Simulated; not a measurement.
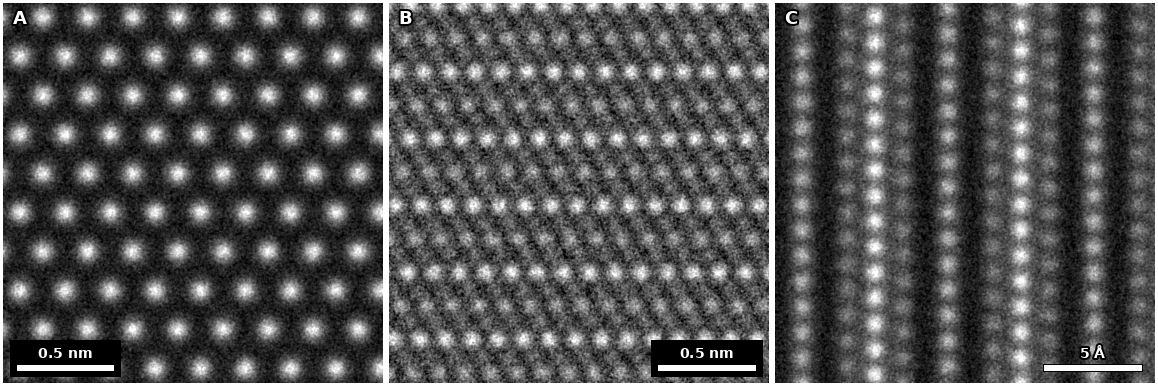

Three views of RbTbS₂ (R-3m, No. 166) along different zone axes. Simulated as the projected potential of neutral atoms (B = 0.8 Å²) blurred by a 0.50 Å probe, the thin-sample limit of integrated differential phase contrast. The display is stretched by a gamma of 0.8; percentages refer to the linear signal. Shot noise was added. Model: coordinates from a relaxation with the program, DFT PBEsol, scalar-relativistic, plane waves, PAW.

```
CELL_PARAMETERS angstrom
4.03955 0.00000 0.00000
-2.01977 3.49835 0.00000
0.00000 0.00000 22.63298
ATOMIC_POSITIONS crystal
Rb 0.66667 0.33333 0.83333
Tb 0.00000 0.00000 0.00000
S 0.33333 0.66667 0.93556
S 0.00000 0.00000 0.73111
Rb 0.33333 0.66667 0.16667
Tb 0.66667 0.33333 0.33333
S 0.00000 0.00000 0.26889
S 0.66667 0.33333 0.06444
Rb 0.00000 0.00000 0.50000
Tb 0.33333 0.66667 0.66667
S 0.66667 0.33333 0.60222
S 0.33333 0.66667 0.39778
```

Question: Match the panels to the zone axes [001], [101] and [310].

Answer: A is [001]: projected cell 2.33 × 2.33 Å, 120°, plane group p6mm. B is [101]: projected cell 1.34 × 3.51 Å, 100°, plane group p2. C is [310]: projected cell 1.32 × 7.56 Å, 93°, plane group p2.

Timing: the PBEsol cell relaxation behind this (4 atoms in its input) took 2.2 min of wall time on 4 threads (processor not recorded). Command: `dft run input.yaml --threads 4 --pin off --max-ram 4096MiB --backend cpu --events-out ev --progress --plain --runs-dir out`. The program was a development build.
